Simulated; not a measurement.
## What a change does: single-point calculation on Ir

System: Ir (Fm-3m, 1 atom in the cell).
Method of the first run: DFT PBE, spin-orbit coupling, plane waves, PAW.

Text and figures count atoms from 1; the logs count them from 0 in places.

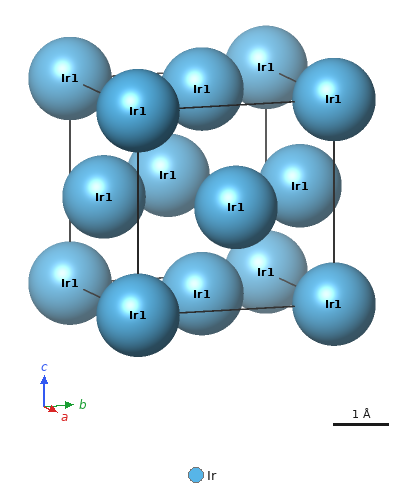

**Figure 1.** The input geometry (spheres-only view of the cell 4 times as large as that of the calculation, set on its symmetry axes, seen slightly off an axis; atoms are numbered from 1 in the order of the input). An atom can appear more than once, as a periodic image.

**Input, the first run**
```yaml
crystal:
  lattice:
    - [0.0, 1.9200010851, 1.9200010851]
    - [1.9200010851, 0.0, 1.9200010851]
    - [1.9200010851, 1.9200010851, 0.0]
  atoms:
    - { symbol: Ir, position: [0.0, 0.0, 0.0] }
basis:
  ecutwfc: 420
  ecutrho_ratio: 4
kpoints:
  mp_grid: { grid: [8, 8, 8] }
hamiltonian:
  xc: pbe
scf:
  occupations: { method: gaussian, width: 0.05 }
output:
  forces: true
  stress: true
  eigenvalues: true
  populations: true
  topological_invariants: true
magnetization:
  noncollinear: true
  spin_orbit: true
```

Command:
```bash
dft run input.yaml --threads 4 --pin off --max-ram 9216MiB --backend cpu --events-out ev --progress --plain --runs-dir out
```

Hardware: 4 threads of Intel Xeon @ 2.50GHz (Skylake/Cascade Lake), 12 GiB of memory available, shared host.

**Output, shortened to warnings, some set-up lines, iterations and results (the first run)**
```
Basis set: ecut = 420 eV, 283 PW (Γ), exchange–correlation on 40×40×40 points (8 copies of the dense FFT grid, shifted against one another)
Symmetry: 48 space group operations + 48 with time reversal
k-points: 29 of 512
Initial density: superposition of atomic densities (chi_scale 0.1, normalization cell)
[...]
SCF iter   1: F=—  HF=-11967.169734 eV  |F-HF|=—  |Δ(HF+E_count)|=         —  Δρ=5.20e-2  dr2=2.37e-1  dr2_m=0.00e0 (ungated)  ethr=3.10e-3  |M|=0.00e0 ∫|m|=0.00e0 μB  …
SCF iter   2: F=—  HF=-11967.107384 eV  |F-HF|=—  |Δ(HF+E_count)|=   6.23e-2  Δρ=2.96e-2  dr2=4.87e-2  dr2_m=0.00e0 (ungated)  ethr=1.39e-3  |M|=0.00e0 ∫|m|=0.00e0 μB  …
SCF iter   3: F=—  HF=-11967.094655 eV  |F-HF|=—  |Δ(HF+E_count)|=   1.27e-2  Δρ=1.04e-2  dr2=3.00e-3  dr2_m=0.00e0 (ungated)  ethr=2.87e-4  |M|=0.00e0 ∫|m|=0.00e0 μB  …
SCF iter   4: F=—  HF=-11967.094072 eV  |F-HF|=—  |Δ(HF+E_count)|=   5.83e-4  Δρ=4.23e-4  dr2=1.96e-5  dr2_m=0.00e0 (ungated)  ethr=1.77e-5  |M|=0.00e0 ∫|m|=0.00e0 μB  …
SCF iter   5: F=—  HF=-11967.094070 eV  |F-HF|=—  |Δ(HF+E_count)|=   1.45e-6  Δρ=5.70e-5  dr2=9.85e-8  dr2_m=0.00e0 (ungated)  ethr=5.88e-10  |M|=0.00e0 ∫|m|=0.00e0 μB  …
SCF iter   6: F=-11967.094071 eV  HF=-11967.094071 eV  |F-HF|=6.11e-10  |Δ(HF+E_count)|=   3.84e-8  Δρ=5.04e-6  dr2=9.57e-10  dr2_m=0.00e0 (ungated)  ethr=5.80e-10  …
SCF 1 converged in 6 iterations: F = -11967.094071 eV  dr2 = 9.57e-10
SCF converged after 6 iterations
Magnetization: |M| = 0.0000 μB,  M = (+0.0000, +0.0000, +0.0000) μB
Absolute magnetization: 0.0000 μB (∫|m|)
  site 0: m = (+0.0000, +0.0000, +0.0000) μB, |m| = 0.0000 μB  (R = 1.12 Å)
Free energy (F): -11967.094071 eV
Harris-Foulkes:  -11967.094071 eV  (|F-HF|=6.11e-10)
Internal energy: -11967.090783 eV  (E = F + TS)
E sigma→0 (E₀):  -11967.092427 eV
Entropy (-TS):   -0.003287 eV (-3.287 meV/atom)
Fermi energy:    25.874248 eV
--- Per-component energies (eV) ---
  E_band       = -86.922234
  E_kinetic    = 622.925948
  E_local      = -1061.480408  (includes V_loc(G=0)·N_el)
  E_nonlocal   = 64.460470
  E_hartree    = 408.277365
  E_xc         = -268.066434
  E_vxc        = -300.351549  (∫ρ·V_xc dr)
  E_paw        = -9248.848218  (= ΣΔE_a)
  E_vpaw       = -229.031542  (= ΣTr[D̂ρ^β])
  E_aug_tail   = 0.000060  (compensation charges beyond the density's cutoff)
  E_ewald      = -2484.359567
  E_smearing   = -0.003287  (= −TS)
  E_closure    = 0.000000  (closes the sum)
  Σ components = -11967.094071   (vs F -11967.094071, Δ=0.00e0)
--- Forces (eV/Å), atoms counted from 1 ---
  atom   1  Ir    -0.00000000     0.00000000    -0.00000000
  max |Σ_I F_I| component: 1.24e-29 eV/Å
--- Stress (GPa, compression-positive) ---
       10.959502      -0.000000      -0.000000
       -0.000000      10.959502      -0.000000
       -0.000000      -0.000000      10.959502
  P = ⅓ Tr σ = 10.9595 GPa (109.595 kbar)
--- Löwdin populations: 1 site ---
  site symbol       q [e]
     0     Ir     16.7864
  spilling = 0.012563 (of n_electrons = 17.000000)
--- Topological invariants of the lowest 17 bands, as many as the electrons (of this functional, at the state reached) ---
  no Z2 indices: the filled and the empty bands touch
  bands 17 and 18 are not found separated in these cells of the mesh, within one of each symmetry-equivalent set of those that the search began with, neighbours on one line: 60
    smallest gap kept 0 eV, known to 1.4e-4 eV, at k = (0.3750, 0.3750, 0.5000) in reciprocal vectors, cells: 60
  smallest direct gap kept (no minimum is searched for): 0 eV, known to 1.4e-4 eV, at k = (0.0000, 0.0000, 0.0000) in reciprocal vectors
  plane       ν
  k1 = 0      –   in a cell that reaches it, or an image of one, bands 17 and 18 touch: smallest gap kept 0 eV, known to 1.4e-4 eV, at k = (0.0000, 0.0000, 0.0000) in reciprocal vectors
  k1 = 1/2    –   in a cell that reaches it, or an image of one, bands 17 and 18 touch: smallest gap kept 0 eV, known to 1.4e-4 eV, at k = (0.0000, 0.0000, 0.5000) in reciprocal vectors
[...]
```

For the second run the input was changed thus:
```diff
-  mp_grid: { grid: [8, 8, 8] }
+  mp_grid: { grid: [12, 12, 12] }
-  topological_invariants: true
+  states_by_energy: { minimum_broadening: 0.05 }
```

How does the second run compare with the first run?

The free energy of the second run is 91.5 meV per atom lower, which measures how much it depends on this numerical setting. The pressure goes from 10.96 to 8.99 GPa. The number of SCF iterations is the same. The irreducible k-points go from 29 to 72.

**Output, shortened to warnings, some set-up lines, iterations and results (the second run)**
```
Basis set: ecut = 420 eV, 283 PW (Γ), exchange–correlation on 40×40×40 points (8 copies of the dense FFT grid, shifted against one another)
Symmetry: 48 space group operations + 48 with time reversal
k-points: 72 of 1728
Initial density: superposition of atomic densities (chi_scale 0.1, normalization cell)
[...]
SCF iter   1: F=—  HF=-11967.261944 eV  |F-HF|=—  |Δ(HF+E_count)|=         —  Δρ=4.82e-2  dr2=2.34e-1  dr2_m=0.00e0 (ungated)  ethr=3.10e-3  |M|=0.00e0 ∫|m|=0.00e0 μB  …
SCF iter   2: F=—  HF=-11967.198621 eV  |F-HF|=—  |Δ(HF+E_count)|=   6.33e-2  Δρ=2.61e-2  dr2=4.57e-2  dr2_m=0.00e0 (ungated)  ethr=1.37e-3  |M|=0.00e0 ∫|m|=0.00e0 μB  …
SCF iter   3: F=—  HF=-11967.186148 eV  |F-HF|=—  |Δ(HF+E_count)|=   1.25e-2  Δρ=9.18e-3  dr2=2.56e-3  dr2_m=0.00e0 (ungated)  ethr=2.69e-4  |M|=0.00e0 ∫|m|=0.00e0 μB  …
SCF iter   4: F=—  HF=-11967.185625 eV  |F-HF|=—  |Δ(HF+E_count)|=   5.23e-4  Δρ=4.22e-4  dr2=2.01e-5  dr2_m=0.00e0 (ungated)  ethr=1.51e-5  |M|=0.00e0 ∫|m|=0.00e0 μB  …
SCF iter   5: F=—  HF=-11967.185619 eV  |F-HF|=—  |Δ(HF+E_count)|=   6.46e-6  Δρ=7.66e-5  dr2=2.42e-7  dr2_m=0.00e0 (ungated)  ethr=1.18e-7  |M|=0.00e0 ∫|m|=0.00e0 μB  …
SCF iter   6: F=-11967.185619 eV  HF=-11967.185619 eV  |F-HF|=2.24e-10  |Δ(HF+E_count)|=   5.23e-8  Δρ=5.69e-6  dr2=1.37e-9  dr2_m=0.00e0 (ungated)  ethr=5.88e-10  |M|=0.00e0 …
SCF 1 converged in 6 iterations: F = -11967.185619 eV  dr2 = 1.37e-9
NSCF: frozen V_eff on 8 k-points
SCF converged after 6 iterations
Magnetization: |M| = 0.0000 μB,  M = (+0.0000, +0.0000, +0.0000) μB
Absolute magnetization: 0.0000 μB (∫|m|)
  site 0: m = (+0.0000, +0.0000, +0.0000) μB, |m| = 0.0000 μB  (R = 1.12 Å)
Free energy (F): -11967.185619 eV
Harris-Foulkes:  -11967.185619 eV  (|F-HF|=2.24e-10)
Internal energy: -11967.184422 eV  (E = F + TS)
E sigma→0 (E₀):  -11967.185021 eV
Entropy (-TS):   -0.001197 eV (-1.197 meV/atom)
Fermi energy:    26.015409 eV
--- Per-component energies (eV) ---
  E_band       = -87.164318
  E_kinetic    = 622.758588
  E_local      = -1061.217960  (includes V_loc(G=0)·N_el)
  E_nonlocal   = 64.372530
  E_hartree    = 408.116739
  E_xc         = -268.061510
  E_vxc        = -300.347584  (∫ρ·V_xc dr)
  E_paw        = -9248.793302  (= ΣΔE_a)
  E_vpaw       = -228.963651  (= ΣTr[D̂ρ^β])
  E_aug_tail   = 0.000060  (compensation charges beyond the density's cutoff)
  E_ewald      = -2484.359567
  E_smearing   = -0.001197  (= −TS)
  E_closure    = 0.000000  (closes the sum)
  Σ components = -11967.185619   (vs F -11967.185619, Δ=0.00e0)
--- Forces (eV/Å), atoms counted from 1 ---
  atom   1  Ir    -0.00000000    -0.00000000    -0.00000000
  max |Σ_I F_I| component: 6.05e-30 eV/Å
--- Stress (GPa, compression-positive) ---
        8.990184       0.000000       0.000000
       -0.000000       8.990184       0.000000
        0.000000      -0.000000       8.990184
  P = ⅓ Tr σ = 8.9902 GPa (89.902 kbar)
--- Löwdin populations: 1 site ---
  site symbol       q [e]
     0     Ir     16.7892
  spilling = 0.012400 (of n_electrons = 17.000000)
```

**The two runs side by side**

| quantity | the first run | the second run |
| --- | --- | --- |
| outcome | converged | converged |
| free energy per atom (eV) | −11967.0941 | −11967.1856 |
| energy per atom, smearing taken to zero (eV) | −11967.0924 | −11967.1850 |
| gap on the mesh (eV) | 0.00 | 0.00 |
| net moment of the cell (μB) | 0.00 | 0.00 |
| absolute moment of the cell (μB) | 0.00 | 0.00 |
| pressure (GPa) | 10.96 | 8.99 |
| largest force (eV/Å) | 0.000 | 0.000 |
| SCF iterations | 6 | 6 |
| irreducible k-points | 29 | 72 |
| plane waves at Γ | 283 | 283 |
| wall time (shared host) | 1.5 s | 11 min |

For the first run: The cell is under a pressure of 11.0 GPa at this level, so it is not at its volume of zero pressure. For the second run: The cell is under a pressure of 9.0 GPa at this level, so it is not at its volume of zero pressure.
